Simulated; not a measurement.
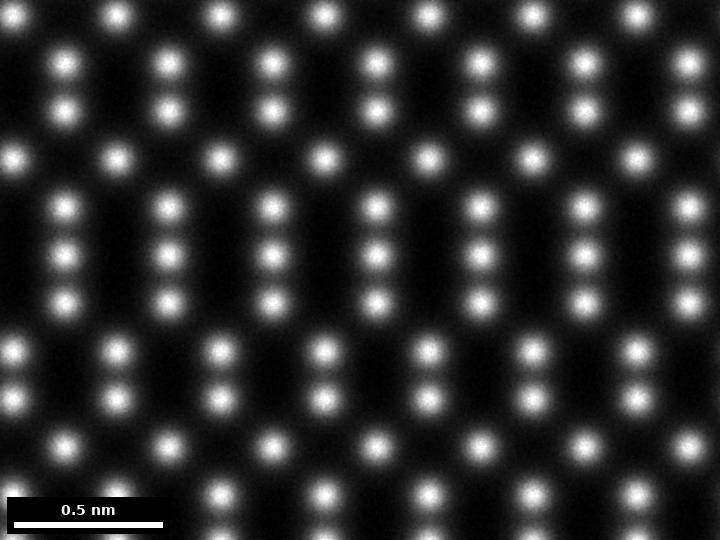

iDPC-like image of In (P6/mmm, No. 191) along [100]. Simulated as the projected potential of neutral atoms (B = 0.5 Å²) blurred by a 0.61 Å probe, the thin-sample limit of integrated differential phase contrast. Shot noise was added.

One planar defect was built into the perfect crystal by geometry alone, without relaxation. Host structure: the end point of a relaxation with DFT, BLYP, plane waves (420 eV) with PAW, scalar-relativistic; the starting structure was generated, so it need not be a known form of this composition.

Q: Find the planar defect and say what kind it is.

A planar fault (a stacking fault) runs horizontally about 9 Å below the top edge. The part above it is shifted along the boundary by 1/2 of the 3.50 Å repeat of the rows (1.7 Å to the right, the same as to the left); both parts keep the same orientation.

Run time: the BLYP relaxation behind this (3 atoms in its input) took 15 s of wall time on 2 threads of Arm Neoverse V2. The host was shared, so the time is rough. The program was a development build.
